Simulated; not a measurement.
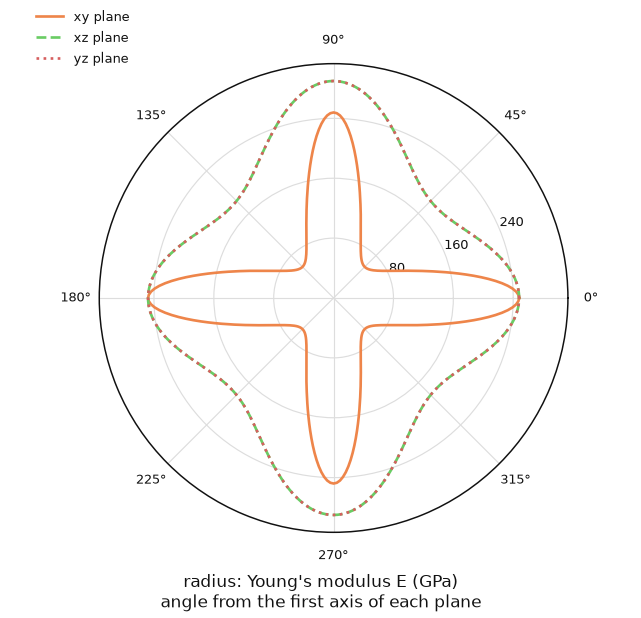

**Figure.** Young's modulus as a function of direction in the xy, xz and yz planes for ThSiO₄, space group I4_1/amd (No. 141) (cell built by us, not taken from a database).

Over all directions E runs from 59 to 290 GPa, a ratio of 4.9, a strong anisotropy. E is 248 GPa along x, 248 GPa along y and 290 GPa along z, and 90 GPa along the body diagonal x + y + z. The Hill averages are K = 162 GPa and G = 58 GPa, Poisson's ratio 0.34; K/G = 2.80.

Method: plane-wave density functional theory, PAW datasets, Gaussian smearing 0.05 eV: elastic constants from the stress of strained cells with relaxed atoms, Voigt order in the Cartesian frame of the cell vectors, engineering shear strains. Level: PBE, no spin polarisation.

```csv
setting,value
PAW set,soft_2
wave cutoff,420 eV
k mesh,4×4×4
```

Structure:
```
CELL_PARAMETERS angstrom
-3.59835 3.59835 3.17581
3.59835 -3.59835 3.17581
3.59835 3.59835 -3.17581
ATOMIC_POSITIONS crystal
Si 0.50000 0.50000 0.00000
Si 0.25000 0.75000 0.50000
Th 0.75000 0.25000 0.50000
Th 0.00000 0.00000 0.00000
O 0.15706 0.33341 0.82366
O 0.59294 0.91659 0.67634
O 0.24025 0.91659 0.32366
O 0.50975 0.33341 0.17634
O 0.66659 0.84294 0.17634
O 0.08341 0.75975 0.67634
O 0.08341 0.40706 0.32366
O 0.66659 0.49025 0.82366
```

Input file:
```
crystal:
  lattice:
    - [-3.5983517593, 3.5983517593, 3.1758142811]
    - [3.5983517593, -3.5983517593, 3.1758142811]
    - [3.5983517593, 3.5983517593, -3.1758142811]
  atoms:
    - { symbol: Si, position: [0.5, 0.5, 0.0] }
    - { symbol: Si, position: [0.25, 0.75, 0.5] }
    - { symbol: Th, position: [0.75, 0.25, 0.5] }
    - { symbol: Th, position: [0.0, 0.0, 0.0] }
    - { symbol: O, position: [0.1570648904, 0.333406547, 0.8236583434] }
    - { symbol: O, position: [0.5929351096, 0.916593453, 0.6763416566] }
    - { symbol: O, position: [0.2402517964, 0.916593453, 0.3236583434] }
    - { symbol: O, position: [0.5097482036, 0.333406547, 0.1763416566] }
    - { symbol: O, position: [0.666593453, 0.8429351096, 0.1763416566] }
    - { symbol: O, position: [0.083406547, 0.7597482036, 0.6763416566] }
    - { symbol: O, position: [0.083406547, 0.4070648904, 0.3236583434] }
    - { symbol: O, position: [0.666593453, 0.4902517964, 0.8236583434] }
basis:
  ecutwfc: 420
  ecutrho_ratio: 4
kpoints:
  mp_grid: { grid: [4, 4, 4] }
hamiltonian:
  xc: pbe
scf:
  occupations: { method: gaussian, width: 0.05 }
output:
  forces: true
  stress: true
  eigenvalues: true
elastic:
  mode: relaxed_ion
  stencil: two_point
```

The PBE elastic-constant run behind this (12 atoms in its input) took 55 s of wall time on 8 threads (processor not recorded). The program was a development build.
